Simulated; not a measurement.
**Single-point calculation, with input and output: YbNi2P2**

YbNi2P2 (I4/mmm, 5 atoms in the cell), computed with DFT, PBE, plane waves, PAW, no spin polarisation.

The structure was built on a prototype by a generator; it need not be a known phase. Figures and captions count atoms from 1; the log counts them from 0 in places.

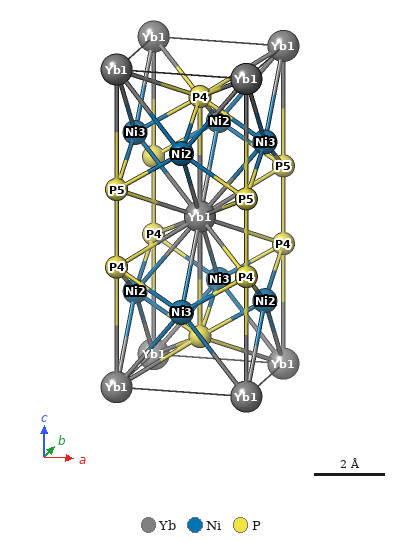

The structure as given in the input (ball-and-stick view of the cell 2 times as large as that of the calculation, set on its symmetry axes, seen slightly off an axis; atoms are numbered from 1 in the order of the input). An atom can appear more than once, as a periodic image.

### Input
```yaml
crystal:
  lattice:
    - [-1.9315142246, 1.9315142246, 4.7010702641]
    - [1.9315142246, -1.9315142246, 4.7010702641]
    - [1.9315142246, 1.9315142246, -4.7010702641]
  atoms:
    - { symbol: Yb, position: [0.0, 0.0, 0.0] }
    - { symbol: Ni, position: [0.75, 0.25, 0.5] }
    - { symbol: Ni, position: [0.25, 0.75, 0.5] }
    - { symbol: P, position: [0.3777544914, 0.3777544914, 0.0] }
    - { symbol: P, position: [0.6222455086, 0.6222455086, 0.0] }
basis:
  ecutwfc: 420
  xc_grid: 2
kpoints:
  mp_grid: { grid: [12, 12, 12] }
hamiltonian:
  xc: pbe
scf:
  occupations: { method: gaussian, width: 0.05 }
  algorithm: density_mixing
  lower_state_search: standard
output:
  forces: true
  eigenvalues: true
  stress: true
```

Run on 8 threads of Intel Xeon @ 2.50GHz (Skylake/Cascade Lake), 32 GiB of memory available, shared host.

Launched with:
```bash
dft run input.yaml --threads 8 --pin off --max-ram 14336MiB --backend cpu --events-out ev --progress --plain --runs-dir out
```

### What the program printed
```
Engine: dft, x86_64-unknown-linux-gnu
Pseudopotentials: kind: paw
Pseudopotential: Yb, paw, valence charge 24, recommended cutoff 420 eV (normal), Yb.paw
Pseudopotential: Ni, paw, valence charge 18, recommended cutoff 420 eV (normal), Ni.paw
Pseudopotential: P, paw, valence charge 5, recommended cutoff 420 eV (normal), P.paw
Functional definition: PBE
  parameter kappa = 0.804
  parameter beta = 0.06672455060314922
  exchange = pbe_x(kappa = kappa, mu = beta*pi^2/3)
  correlation = pbe_c(beta = beta)
Crystal: 5 atoms, lattice volume = 70.154 Å³
Basis set: ecut = 420 eV, 1371 PW (Γ), exchange–correlation on 80×80×80 points (8 copies of the dense FFT grid, shifted against one another)
Bands: 42, of which v1, the nominal top of the filled ones, is band 35 counted from 1 (34 counted from 0)
Symmetry: 16 space group operations
Space group: I4/mmm (ITA 139), of the structure as read, at distance tolerance 4.1e-5 Å
k-points: 163 of 1728
Non-local potential: Yb, projectors of the file, l = 0: 3, l = 1: 2, l = 2: 2, l = 3: 3
Non-local potential: Ni, projectors of the file, l = 0: 3, l = 1: 2, l = 2: 3, l = 3: 1
Non-local potential: P, projectors of the file, l = 0: 2, l = 1: 2, l = 2: 2
PAW form: soft (Blöchl's): semilocal exchange-correlation on the pseudo side does not see the compensation charge
PAW one-centre angular grid: Yb, 590 points (default); XC on 64 Gauss nodes
PAW one-centre angular grid: Ni, 590 points (default); XC on 64 Gauss nodes
PAW one-centre angular grid: P, 110 points (default); XC on 64 Gauss nodes
Initial density: superposition of atomic densities (neutral atoms: chi_scale 0, normalization atom), corrected by the library's trained network
Initial wavefunctions: pseudopotential atomic-orbital guess
Functional: x = pbe(κ = 0.804, μ = 0.2195149727645171), c = pbe(β = 0.06672455060314922)
SCF iter   1: F=—  HF=-26990.575807 eV  |F-HF|=—  |Δ(HF+E_count)|=         —  Δρ=1.35e-2  dr2=1.31e-1  ethr=1.77e-3  ⟨swp⟩=6.1  Hψ=29988  notcnv=0  defer=23
preconditioner: auto → Kerker (q_TF=auto, 2.727 Å⁻¹)  [metal: Δε(μ)=0.029 eV  Ē_g=8.815 eV  σ=0.050 eV  W_gap=0.31  n_scr=32 (ndim 8)  ℏωp=32.0 eV  f_vac=0.000  D(μ)=2.18/eV (n_scr^D=14)]
SCF iter   2: F=—  HF=-26990.568223 eV  |F-HF|=—  |Δ(HF+E_count)|=   7.58e-3  Δρ=4.94e-3  dr2=1.99e-2  ethr=1.87e-4  ⟨swp⟩=2.0  Hψ=12226  notcnv=0  defer=169
SCF iter   3: F=—  HF=-26990.566860 eV  |F-HF|=—  |Δ(HF+E_count)|=   1.36e-3  Δρ=1.63e-3  dr2=2.89e-3  ethr=2.84e-5  ⟨swp⟩=1.5  Hψ=7351  notcnv=0  defer=169
SCF iter   4: F=—  HF=-26990.566523 eV  |F-HF|=—  |Δ(HF+E_count)|=   3.37e-4  Δρ=2.65e-4  dr2=5.46e-5  ethr=4.13e-6  ⟨swp⟩=2.1  Hψ=8950  notcnv=0  defer=169
SCF iter   5: F=—  HF=-26990.566583 eV  |F-HF|=—  |Δ(HF+E_count)|=   6.01e-5  Δρ=7.43e-5  dr2=2.74e-6  ethr=7.81e-8  ⟨swp⟩=2.1  Hψ=11972  notcnv=0  defer=169
SCF iter   6: F=—  HF=-26990.566579 eV  |F-HF|=—  |Δ(HF+E_count)|=   4.19e-6  Δρ=5.47e-5  dr2=1.87e-6  ethr=3.91e-9  ⟨swp⟩=3.1  Hψ=14416  notcnv=0  defer=169
SCF iter   7: F=—  HF=-26990.566578 eV  |F-HF|=—  |Δ(HF+E_count)|=   3.44e-7  Δρ=1.02e-5  dr2=1.94e-7  ethr=2.68e-9  ⟨swp⟩=2.0  Hψ=9486  notcnv=0  defer=169
SCF iter   8: F=-26990.566578 eV  HF=-26990.566578 eV  |F-HF|=1.12e-7  |Δ(HF+E_count)|=   1.20e-7  Δρ=1.22e-5  dr2=9.95e-8  ethr=1.43e-10  ⟨swp⟩=11.2  Hψ=40515  notcnv=0
SCF 1 converged in 8 iterations: F = -26990.566578 eV  dr2 = 9.95e-8
  greatest PAW one-centre occupation: 1.001 electrons in one spin orbital (limit 2), on the Ni atom at site 2 (counted from 0), in its partial waves of l = 1
SCF converged after 8 iterations
Free energy (F): -26990.566578 eV
Harris-Foulkes:  -26990.566578 eV  (|F-HF|=1.12e-7)
Internal energy: -26990.563210 eV  (E = F + TS)
E sigma→0 (E₀):  -26990.564894 eV
Entropy (-TS):   -0.003368 eV (-0.674 meV/atom)
Fermi energy:    16.104736 eV
--- Per-component energies (eV) ---
  E_band       = -435.118796
  E_kinetic    = 1080.078687
  E_local      = -14087.262254  (includes V_loc(G=0)·N_el)
  E_nonlocal   = 1878.286177
  E_hartree    = 6098.176840
  E_xc         = -464.697590
  E_vxc        = -555.509880  (∫ρ·V_xc dr)
  E_paw        = -11749.985959  (= ΣΔE_a)
  E_vpaw       = -947.080449  (= ΣTr[D̂ρ^β])
  E_aug_tail   = 0.001023  (compensation charges beyond the density's cutoff)
  E_ewald      = -9745.160134
  E_smearing   = -0.003368  (= −TS)
  E_closure    = 0.000000  (closes the sum)
  Σ components = -26990.566578   (vs F -26990.566578, Δ=0.00e0)
--- Forces (eV/Å), atoms counted from 1 ---
  atom   1  Yb     0.00000000    -0.00000000     0.00000000
  atom   2  Ni     0.00000000    -0.00000000    -0.00000000
  atom   3  Ni    -0.00000000     0.00000000     0.00000000
  atom   4  P      0.00000000     0.00000000     0.00305064
  atom   5  P     -0.00000000     0.00000000    -0.00305064
  max |Σ_I F_I| component: 1.04e-17 eV/Å
--- Stress (GPa, compression-positive) ---
        0.005392      -0.000000       0.000000
       -0.000000       0.005392      -0.000000
        0.000000      -0.000000      -0.009381
  P = ⅓ Tr σ = 0.0005 GPa (0.005 kbar)
--- Band table (eV; the first three rows and the last of 163) ---
  k-point 0: bands = ["-87.3108", "-87.3046", "-47.7682", "-47.7604", "-47.7256", "-47.7256", "-47.6864", "-47.6864", "-35.1348", "-7.4752", "-7.4540", "-7.4540", "2.1317", "6.2049", "8.6106", "11.5453", "11.5453", "12.6009", "12.6009", "12.6862", "12.7790", "13.9452", "14.0270", "14.5974", "14.6153", "14.6153", "15.2755", "15.4424", "15.4424", "15.6638", "15.7403", "15.7789", "15.7833", "15.7861", "15.7861", "16.7581", "16.7581", "18.9722", "19.8960", "19.9792", "20.0522", "21.1144"]
  k-point 1: bands = ["-87.3106", "-87.3048", "-47.7680", "-47.7607", "-47.7258", "-47.7227", "-47.6893", "-47.6861", "-35.1343", "-7.4727", "-7.4675", "-7.4628", "2.2479", "6.1793", "8.7053", "11.2748", "11.5404", "12.3076", "12.6052", "12.7938", "12.8389", "13.9282", "14.0193", "14.4996", "14.5123", "14.5647", "15.2894", "15.3845", "15.4417", "15.6674", "15.6716", "15.7434", "15.7818", "15.7828", "15.8013", "16.4050", "17.3305", "19.3317", "19.8239", "20.3578", "20.5613", "21.1276"]
  k-point 2: bands = ["-87.3100", "-87.3053", "-47.7672", "-47.7614", "-47.7266", "-47.7149", "-47.6973", "-47.6855", "-35.1330", "-7.5009", "-7.4869", "-7.4660", "2.5583", "6.1225", "8.9166", "10.7549", "11.5309", "11.6329", "12.6740", "12.9548", "12.9826", "13.8452", "13.9997", "14.3265", "14.3270", "14.4341", "15.0212", "15.4540", "15.5041", "15.6439", "15.6869", "15.7496", "15.7752", "15.7865", "15.7903", "15.9872", "18.5024", "19.6272", "19.6698", "20.9374", "21.2658", "21.5715"]
  k-point 162: bands = ["-87.3108", "-87.3046", "-47.7683", "-47.7604", "-47.7255", "-47.7255", "-47.6864", "-47.6864", "-35.1346", "-7.4998", "-7.4541", "-7.4541", "3.1119", "4.1466", "10.1690", "11.8411", "11.8411", "11.9690", "11.9690", "12.7177", "12.8128", "13.3081", "14.6231", "14.7257", "14.7257", "14.9832", "15.2755", "15.6319", "15.6636", "15.6636", "15.6868", "15.7578", "15.8652", "15.8652", "16.7786", "17.8259", "18.3197", "18.3197", "18.4022", "19.8197", "20.5303", "20.7851"]
```

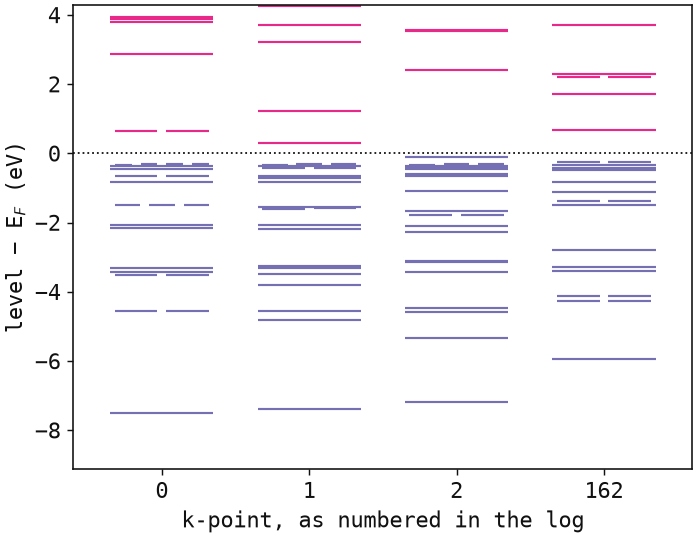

Kohn–Sham levels near the Fermi level (dotted) at the few k-points that the log prints; levels within 0.02 eV of each other stand side by side. The system is metallic on the full mesh.

### Key numbers

- outcome: converged
- space group (tolerance 0.01 Å): I4/mmm (139)
- electrons treated: 70
- free energy: −26990.5666 eV
- Fermi energy: 16.105 eV
- gap on the k-point mesh: none (metallic)
- pressure: 0.00 GPa
- largest force (length of the vector): 0.003 eV/Å
- wall time: 4.6 s (CPU time 32 s)
- peak memory: 0.8 GiB

### Remarks

Settings chosen away from the usual ones: scf.algorithm set to density_mixing; basis.xc_grid set to 2; scf.lower_state_search set to standard. The run has no spin polarisation, so a magnetic state may lie lower.
